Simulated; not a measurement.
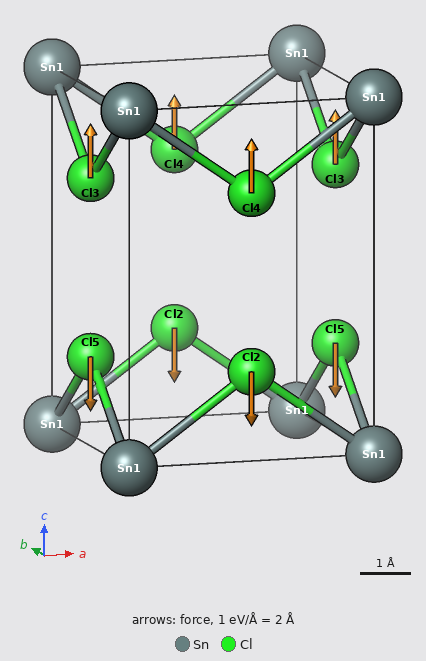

Starting geometry of crystalline SnCl4 (a generated structure, set up in P4/mmm) (coarse preliminary run) with the computed forces as orange arrows. The picture is a ball-and-stick view of the cell of the calculation, seen slightly off an axis.

Method: DFT PBE, scalar-relativistic, plane waves, PAW. Settings: plane-wave cutoff 420 eV; k-point mesh 4 × 4 × 4; occupations gaussian; smearing width 0.1 eV; no spin polarisation; cell and atoms relaxed; force threshold 0.04 eV/Å; at most 70 steps.

What follows when this structure is relaxed?

Answer. It isn't relaxed: the largest force vector, on Cl atoms, is 0.57 eV/Å. The atoms end up moving mostly along the starting forces (cosine between the two patterns 1.00). The largest moves relative to the cell, 0.19 Å, are those of Cl2, Cl3, Cl4 and Cl5. Cl2 goes along −c. Sn stays in place. The volume changes by −29.2 %, with a = b 5.191 → 4.473 Å (−13.8 %), c 7.340 → 7.001 Å (−4.6 %). Near-neighbour distances that change, for instance: Sn1–Cl2 3.179 → 2.727 Å. The space group stays P4/mmm (No. 123). Over 4 accepted moves (5 points after the start) the energy falls by 370 meV per atom. Largest force component: 0.57 eV/Å at the start, 0.021 eV/Å at the end. The pressure goes from −4.52 to 0.02 GPa. The SCF was repeated once at an unchanged geometry on a basis and grid sized afresh for the cell, which shifted the energy by 0.5 meV per atom at most.

The PBE cell relaxation behind this (5 atoms in its input) needed 24 s on one thread of Intel Xeon Platinum 8488C (Sapphire Rapids), with a peak memory of 0.5 GiB. Launch command: `dft run input.yaml --threads 1 --pin off --max-ram 2048MiB --backend cpu --events-out ev --progress --plain --runs-dir out`. The host was shared, and the program was a development build.
